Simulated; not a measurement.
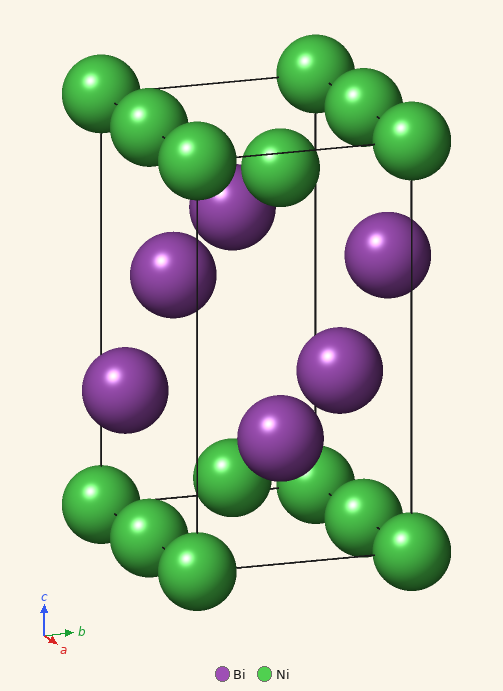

Drawn in the spheres-only manner and seen slightly off an axis. Lines trace the edges of the conventional unit cell. Cell: a = 5.14 Å, b = 4.19 Å, c = 7.79 Å, α = 90.00°, β = 90.00°, γ = 90.00°.

Where the cell comes from: a generated cell, made by putting these elements into a known structure type (the compound may or may not exist in this form). No relaxation was applied. It was the input of a calculation with the program.

Question: Describe the crystal.

Answer: The compound is NiBi. The atoms follow space group Pmma (No. 51); the Bravais lattice is primitive orthorhombic. In the cell are 4 Ni, 4 Bi, which makes 4 formula units.

Results below were computed with an electronic-structure code, DFT, PAW plane waves, PBE, spin-orbit; the settings were an energy cutoff of 420 eV, 5×6×3 k-mesh, Fermi-Dirac smearing of 0.1 eV, no moments seeded, so the run stays non-magnetic, spinor wavefunctions.

Question: Predict the gap.

Answer: A metal: bands cross the Fermi level.

Question: What does a Bader analysis give?

Answer: Ni -0.18 to -0.12 e; Bi +0.07 to +0.23 e.

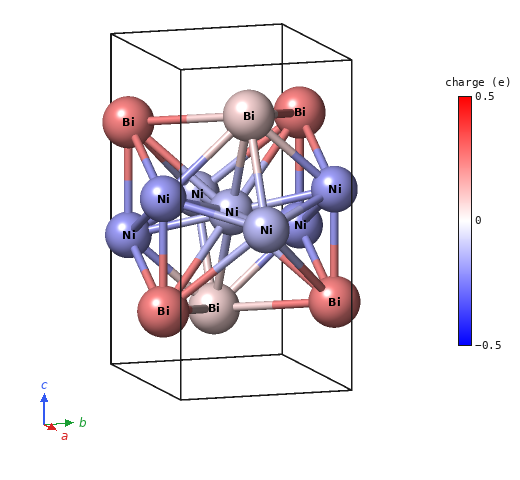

The atoms coloured by those charges. The run's cell of 8 atoms is drawn, so axes and origin can differ from the first picture.

Question: Does the calculation find this structure at rest?

Answer: No. The largest force is 0.69 eV/Å, on Bi. The pressure is -0.1 GPa, close to zero. The stress isn't hydrostatic: its largest component is 1.9 GPa in size.

Timing: the run behind this (8 atoms in its input) took 1.9 min (wall time) on 4 threads (processor not recorded). The program was a development build.
